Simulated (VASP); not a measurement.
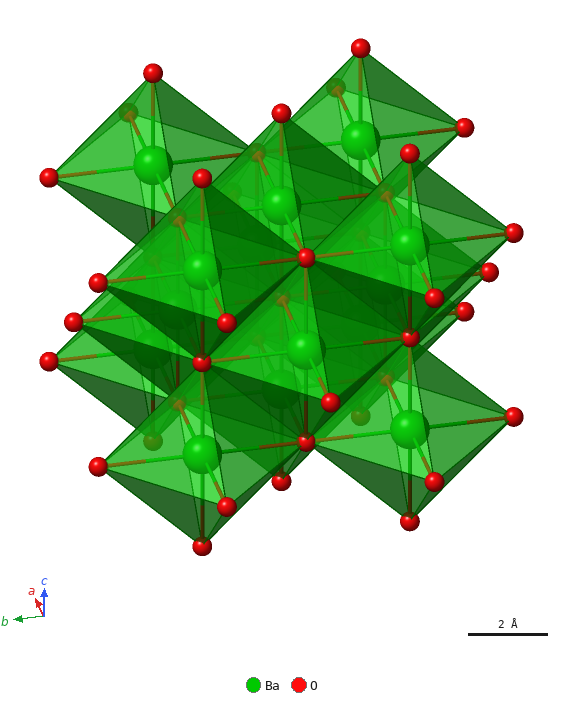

Figure 1. The structure as given in the input (polyhedral view of the cell 4 times as large as that of the calculation, set on its symmetry axes, seen at an oblique angle; polyhedra are completed across the faces of the cell). An atom can appear more than once, as a periodic image.

# Band-structure calculation, with input and output: BaO

The run: band-structure calculation of BaO (Fm-3m, 2 atoms in the cell). Method and program: DFT, PBE, plane waves, PAW (VASP 6.6.1).

The structure was built on a prototype by a generator. The geometry comes from this level: r2SCAN (a point of a series of strains). It belongs to a series of runs on one base structure; here: hydrostatic strain -2.0%.

INCAR:
```
ENCUT = 520.000000
SIGMA = 0.020000
EDIFF = 1.00e-07
GGA = PE
PREC = Accurate
IBRION = -1
ISIF = 2
ISMEAR = -1
NBANDS = 15
NELM = 120
NSW = 0
LASPH = .TRUE.
LCHARG = .TRUE.
LELF = .TRUE.
LWAVE = .FALSE.
LREAL = .FALSE.
```

KPOINTS:
```
KPOINTS created by Atomic Simulation Environment
0
Gamma
8 8 8
0 0 0
```

KPOINTS_OPT:
```
special points
7
Reciprocal
0.0000000000 0.0000000000 0.0000000000 1
0.5000000000 0.0000000000 0.5000000000 1
0.6250000000 0.2500000000 0.6250000000 1
0.3750000000 0.3750000000 0.7500000000 1
0.5000000000 0.5000000000 0.5000000000 1
0.5000000000 0.2500000000 0.7500000000 1
0.0000000000 0.5000000000 0.5000000000 1
```

POSCAR:
```
Ba O
 1.0000000000000000
     0.0000000000000000    2.7165038279000000    2.7165038279000000
     2.7165038279000000    0.0000000000000000    2.7165038279000000
     2.7165038279000000    2.7165038279000000    0.0000000000000000
 Ba  O
   1   1
Cartesian
  0.0000000000000000  0.0000000000000000  0.0000000000000000
  2.7165038279000000  2.7165038279000000  2.7165038279000000
```

Hardware: 1 CPU thread, shared host.

Command:
```bash
mpirun -np 1 vasp_std
```

OSZICAR:
```
N       E                     dE             d eps       ncg     rms          rms(c)
DAV:   1     0.813073719631E+02    0.81307E+02   -0.77463E+03   870   0.985E+02
DAV:   2    -0.103882843704E+02   -0.91696E+02   -0.81768E+02  1225   0.206E+02
DAV:   3    -0.143152092420E+02   -0.39269E+01   -0.38871E+01  1056   0.424E+01
DAV:   4    -0.143583514631E+02   -0.43142E-01   -0.43120E-01  1081   0.469E+00
DAV:   5    -0.143591452796E+02   -0.79382E-03   -0.79381E-03  1011   0.539E-01    0.987E+00
DAV:   6    -0.119324381591E+02    0.24267E+01   -0.85217E+00   919   0.228E+01    0.639E+00
DAV:   7    -0.117295307219E+02    0.20291E+00   -0.57136E-01  1004   0.608E+00    0.243E+00
DAV:   8    -0.117054235530E+02    0.24107E-01   -0.92379E-02  1073   0.309E+00    0.520E-01
DAV:   9    -0.117062438347E+02   -0.82028E-03   -0.82973E-03  1003   0.866E-01    0.156E-01
DAV:  10    -0.117073586449E+02   -0.11148E-02   -0.22809E-03   940   0.377E-01    0.457E-02
DAV:  11    -0.117073391185E+02    0.19526E-04   -0.16247E-04  1052   0.114E-01    0.226E-02
DAV:  12    -0.117073455404E+02   -0.64218E-05   -0.22821E-05   947   0.435E-02    0.385E-03
DAV:  13    -0.117073454555E+02    0.84854E-07   -0.13719E-06  1129   0.102E-02    0.164E-03
DAV:  14    -0.117073455692E+02   -0.11371E-06   -0.42041E-07   968   0.579E-03    0.791E-04
DAV:  15    -0.117073455688E+02    0.46680E-09   -0.33928E-08   561   0.156E-03
   1 F= -.11707346E+02 E0= -.11707346E+02  d E =-.540593E-11
       N       E                     dE             ncg
DAV:   1     0.239036255736E+03   -0.38593E+04      210
DAV:   2    -0.327473428412E+03   -0.56651E+03      301
DAV:   3    -0.350523006432E+03   -0.23050E+02      276
DAV:   4    -0.350691037775E+03   -0.16803E+00      273
DAV:   5    -0.350693825247E+03   -0.27875E-02      246
DAV:   6    -0.350693855918E+03   -0.30672E-04      260
DAV:   7    -0.350693856269E+03   -0.35111E-06      244
DAV:   8    -0.350693856277E+03   -0.72696E-08      203
```

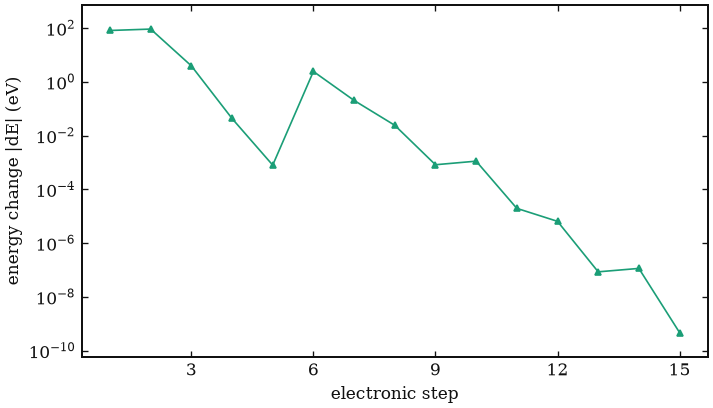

Figure 2. Convergence of the self-consistent field: energy change |dE| against the electronic step. It takes 15 electronic steps. The density is held fixed in the first few steps, and dE rises again when its update begins.

Parts of OUTCAR:
```
k-points           NKPTS =     29   k-points in BZ     NKDIM =     29   number of bands    NBANDS=     15

   NELECT =      16.0000    total number of electrons

   dimension x,y,z NGX =    30 NGY =   30 NGZ =   30
   dimension x,y,z NGXF=    60 NGYF=   60 NGZF=   60

  energy-cutoff  :      520.00
  volume of cell :       40.09
      direct lattice vectors                 reciprocal lattice vectors
     0.000000000  2.716503828  2.716503828    -0.184060112  0.184060112  0.184060112
     2.716503828  0.000000000  2.716503828     0.184060112 -0.184060112  0.184060112
     2.716503828  2.716503828  0.000000000     0.184060112  0.184060112 -0.184060112

 k-points in reciprocal lattice and weights: KPOINTS created by Atomic Simulation Env
   0.00000000  0.00000000  0.00000000       0.002
   0.12500000  0.00000000  0.00000000       0.016
   0.25000000  0.00000000  0.00000000       0.016
   0.37500000  0.00000000  0.00000000       0.016
   0.50000000  0.00000000  0.00000000       0.008
   0.12500000  0.12500000  0.00000000       0.012
   0.25000000  0.12500000  0.00000000       0.047
   0.37500000  0.12500000  0.00000000       0.047
   0.50000000  0.12500000  0.00000000       0.047
  -0.37500000  0.12500000  0.00000000       0.047
  -0.25000000  0.12500000  0.00000000       0.047
  -0.12500000  0.12500000  0.00000000       0.023
   0.25000000  0.25000000  0.00000000       0.012
   0.37500000  0.25000000  0.00000000       0.047
   0.50000000  0.25000000  0.00000000       0.047
  -0.37500000  0.25000000  0.00000000       0.047
  -0.25000000  0.25000000  0.00000000       0.023
   0.37500000  0.37500000  0.00000000       0.012
   0.50000000  0.37500000  0.00000000       0.047
  -0.37500000  0.37500000  0.00000000       0.023
   0.50000000  0.50000000  0.00000000       0.006
   0.37500000  0.25000000  0.12500000       0.047
   0.50000000  0.25000000  0.12500000       0.094
  -0.37500000  0.25000000  0.12500000       0.047
   0.50000000  0.37500000  0.12500000       0.047
  -0.37500000  0.37500000  0.12500000       0.094
  -0.25000000  0.37500000  0.12500000       0.047
  -0.37500000  0.50000000  0.12500000       0.023
  -0.25000000  0.50000000  0.25000000       0.012

 E-fermi :   2.7231

 k-point     1 :       0.0000    0.0000    0.0000
  band No.  band energies     occupation
      1     -23.6401      2.00000
      2     -12.8941      2.00000
      3      -8.0252      2.00000
      4      -8.0252      2.00000
      5      -8.0252      2.00000
      6       1.8018      2.00000
      7       1.8018      2.00000
      8       1.8018      2.00000
      9       6.0969      0.00000
     10       6.9357      0.00000
     11       6.9357      0.00000
     12       6.9357      0.00000
     13       9.3521      0.00000
     14       9.3521      0.00000
     15      12.3016      0.00000

 k-point     2 :       0.1250    0.0000    0.0000
  band No.  band energies     occupation
      1     -23.5942      2.00000
      2     -13.0236      2.00000
      3      -8.0640      2.00000
      4      -8.0455      2.00000
      5      -8.0455      2.00000
      6       1.4543      2.00000
      7       1.5783      2.00000
      8       1.5783      2.00000
      9       6.6831      0.00000
     10       6.8917      0.00000
     11       7.2454      0.00000
     12       7.2454      0.00000
     13       9.7922      0.00000
     14       9.7922      0.00000
     15      13.3195      0.00000

 k-point     3 :       0.2500    0.0000    0.0000
  band No.  band energies     occupation
      1     -23.4801      2.00000
      2     -13.3376      2.00000
      3      -8.1505      2.00000
      4      -8.0931      2.00000
      5      -8.0931      2.00000
      6       0.7958      2.00000
      7       1.1055      2.00000
      8       1.1055      2.00000
      9       6.7388      0.00000
     10       8.0862      0.00000
     11       8.0862      0.00000
     12       8.4123      0.00000
     13      10.8749      0.00000
     14      10.8749      0.00000
     15      15.5363      0.00000

 k-point     4 :       0.3750    0.0000    0.0000
  band No.  band energies     occupation
      1     -23.3606      2.00000
      2     -13.6530      2.00000
      3      -8.2276      2.00000
      4      -8.1389      2.00000
      5      -8.1389      2.00000
      6       0.2632      2.00000
      7       0.6993      2.00000
      8       0.6993      2.00000
      9       7.0549      0.00000
     10       9.1142      0.00000
     11       9.1142      0.00000
     12      10.0761      0.00000
     13      12.2246      0.00000
     14      12.2246      0.00000
     15      16.6346      0.00000

 k-point     5 :       0.5000    0.0000    0.0000
  band No.  band energies     occupation
      1     -23.3095      2.00000
      2     -13.7840      2.00000
      3      -8.2570      2.00000
      4      -8.1574      2.00000
      5      -8.1574      2.00000
      6       0.0646      2.00000
      7       0.5455      2.00000
      8       0.5455      2.00000
      9       7.2779      0.00000
     10       9.6173      0.00000
     11       9.6173      0.00000
     12      10.8007      0.00000
     13      13.2258      0.00000
     14      13.2258      0.00000
     15      16.0263      0.00000

 [... the levels of 23 k-points are left out ...]

 k-point    29 :      -0.2500    0.5000    0.2500
  band No.  band energies     occupation
      1     -23.2163      2.00000
      2     -13.3724      2.00000
      3      -9.2798      2.00000
      4      -9.2798      2.00000
      5      -8.0919      2.00000
      6       0.7325      2.00000
      7       2.0569      2.00000
      8       2.0569      2.00000
      9       6.8885      0.00000
     10       6.8885      0.00000
     11       9.3895      0.00000
     12      12.4003      0.00000
     13      12.4413      0.00000
     14      14.6479      0.00000
     15      16.0788      0.00000

  Total        2.1202696      2.1202696      2.1202696      0.0000000      0.0000000      0.0000000
  in kB       84.7306820     84.7306820     84.7306820      0.0000000      0.0000000      0.0000000
  external PRESSURE =      84.7306820 kB  Pullay stress =       0.0000000 kB

 POSITION                                       TOTAL-FORCE (eV/Angst)
 -----------------------------------------------------------------------------------
      0.00000      0.00000      0.00000         0.000000      0.000000      0.000000
      2.71650      2.71650      2.71650         0.000000      0.000000      0.000000
 -----------------------------------------------------------------------------------
    total drift:                                0.000000      0.000000      0.000000

  FREE ENERGIE OF THE ION-ELECTRON SYSTEM (eV)
  ---------------------------------------------------
  free  energy   TOTEN  =       -11.7073455688 eV

  energy  without entropy=      -11.7073455688  energy(sigma->0) =      -11.70734557
```

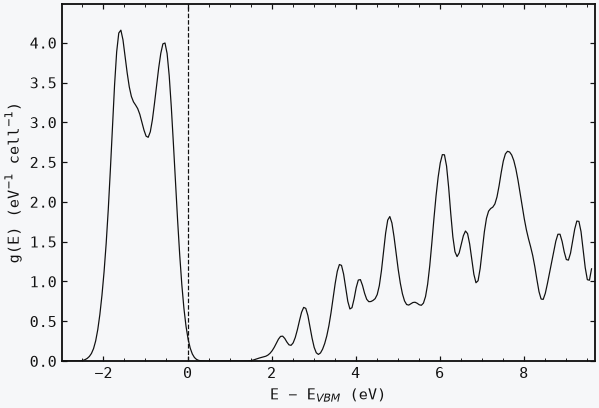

Figure 3. Density of states (the curve is built from the levels of the k mesh with Gaussians 0.3 eV wide, which also blur the band edges), with energies from the valence-band top. There is a gap of 1.76 eV on the k-point mesh. Small ripples come from the finite k-point mesh.

Results in brief:

| quantity | value |
| --- | --- |
| outcome | converged |
| space group (tolerance 0.01 Å) | Fm-3m (225) |
| electrons treated | 16 |
| free energy | −11.7073 eV |
| Fermi energy | 2.723 eV |
| band gap | 1.76 eV |
| pressure | 8.47 GPa |
| largest force (length of the vector) | under 0.001 eV/Å |
| wall time | 18 s |
| peak memory | 0.18 GiB |

Remarks:

The cell is under a pressure of 8.5 GPa at this level, so it is not at its volume of zero pressure.

Hardware: one MPI rank of Intel Xeon Platinum 8488C. The machine was shared with other jobs.
